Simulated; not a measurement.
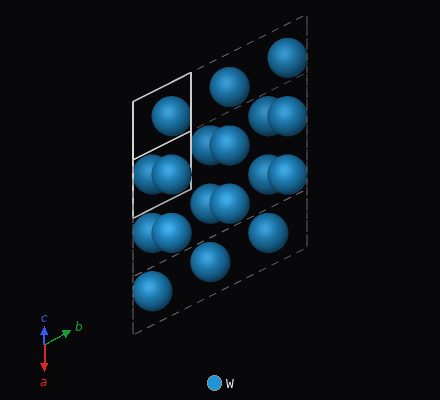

W (P6_3/mmc, No. 194): the geometry relaxed at fixed volume with the program, DFT PBE, spin-orbit coupling, plane waves, PAW; the starting structure was generated, so it need not be a known form of this composition.

```
W
1.0
     2.78272    0.00000    0.00000
    -1.39136    2.40990    0.00000
     0.00000    0.00000    4.93978
W
2
Direct
  0.33333 0.66667 0.75000
  0.66667 0.33333 0.25000
```

What will a Z-contrast image along [101] show? Simulated incoherent Z contrast: every atom adds Z^1.8 spread by a probe of 0.50 Å full width; channelling and multiple scattering are left out. Shot noise was added.

The columns repeat on a centred rectangular net of 2.42 × 4.82 Å (plane group c2mm). All columns are alike (W). The shortest distance between visible columns is 0.80 Å in projection. Along the beam the structure repeats every 5.67 Å (by the cell; the image doesn't show it).

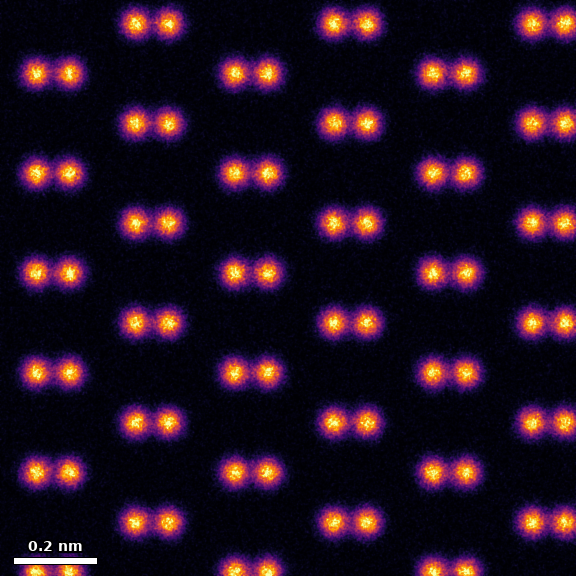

The simulated image.

The PBE fixed-volume relaxation with spin-orbit coupling behind this (2 atoms in its input) took 46 s of wall time on 4 threads (processor not recorded). The program was a development build.
